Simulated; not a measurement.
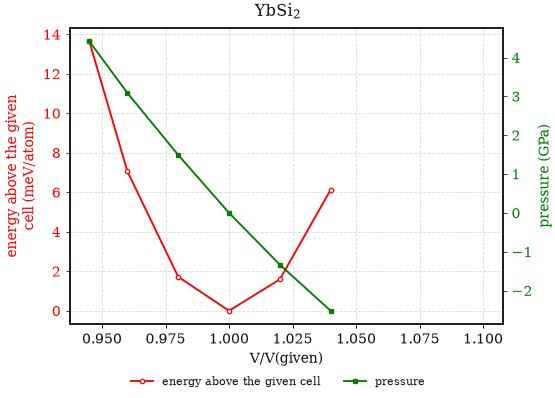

Plotted: energy above the given cell and pressure against V/V(given) for YbSi₂, space group I4/mmm (No. 139) (cell built by us, not taken from a database).

Cell as given: a = 5.556 Å, b = 5.556 Å, c = 5.556 Å, α = 144.82°, β = 144.82°, γ = 50.61°; 3 atoms.

How it was computed, with an electronic-structure code: plane-wave density functional theory, PAW datasets, Gaussian smearing 0.05 eV: equation of state, the given cell scaled in volume with shape and atoms relaxed at each volume (as far as symmetry leaves them free); third-order Birch-Murnaghan fit. Level: PBE, no spin polarisation.

```json
{"setting": "PAW set", "value": "soft_2"}
{"setting": "wave cutoff", "value": "420 eV"}
{"setting": "k mesh", "value": "14×14×14"}
{"setting": "symmetry use", "value": "detected"}
```

V(given) is 18.89 Å³/atom.

The points at V/V(given) 1.070 and 1.100 are left out of the plot. What values does the calculation give there?

| V/V(given) | energy above the given cell (meV/atom) | pressure (GPa) |
| --- | --- | --- |
| 1.070 | 17.90 | −4.089 |
| 1.100 | 34.76 | −5.382 |

Wall-clock times with 3 atoms in the input, where recorded: PBE fixed-volume relaxation (7 runs), 27 to 39 s each; PBE single point, 54 s. They ran on 2 threads of Arm Neoverse V2. Each time covers all that its run computed. The hosts were shared, so the times are rough. The program was a development build.
